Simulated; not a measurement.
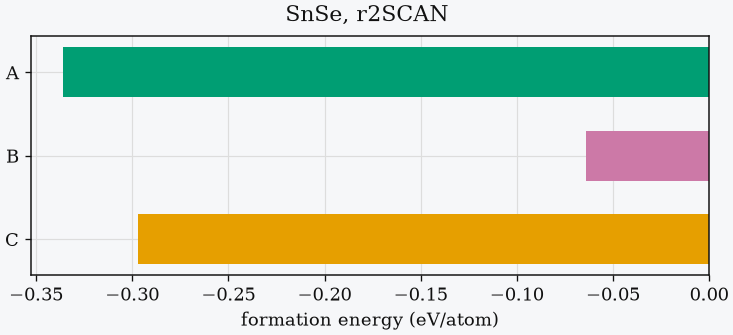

The figure shows the formation energy of each starting structure type for SnSe. The labels are replaced by letters. In alphabetical order the cases are: CoSn type; litharge type; nickel arsenide type.

Method: a formula put on the sites of a structure type, uncorrected energy per atom over the elements' standard states (H N O F Cl as gases), plane-wave PAW DFT, cell and atoms relaxed at 0 K and 0 GPa, spin start parallel or as listed, metals to 4 meV/atom. Level: r2SCAN, no spin polarisation.

| setting | value |
| --- | --- |
| wave cutoff | 500 eV |

The names give the starting types; a cell can relax into another structure.

Question: Which letter stands for which starting structure type?

Answer: A: nickel arsenide type (−0.336 eV/atom); B: CoSn type (−0.064 eV/atom); C: litharge type (−0.297 eV/atom).

Keep in mind: a crossing between the sampled k points may be missed; weakly bound, no dispersion correction.

Time and hardware: 3 timed runs behind this (r2SCAN cell relaxation; inputs of 4 to 6 atoms) took 3.6 to 6.9 min of wall time each, on one thread of Arm Neoverse V2. The hosts were shared with other jobs. The program was a development build.
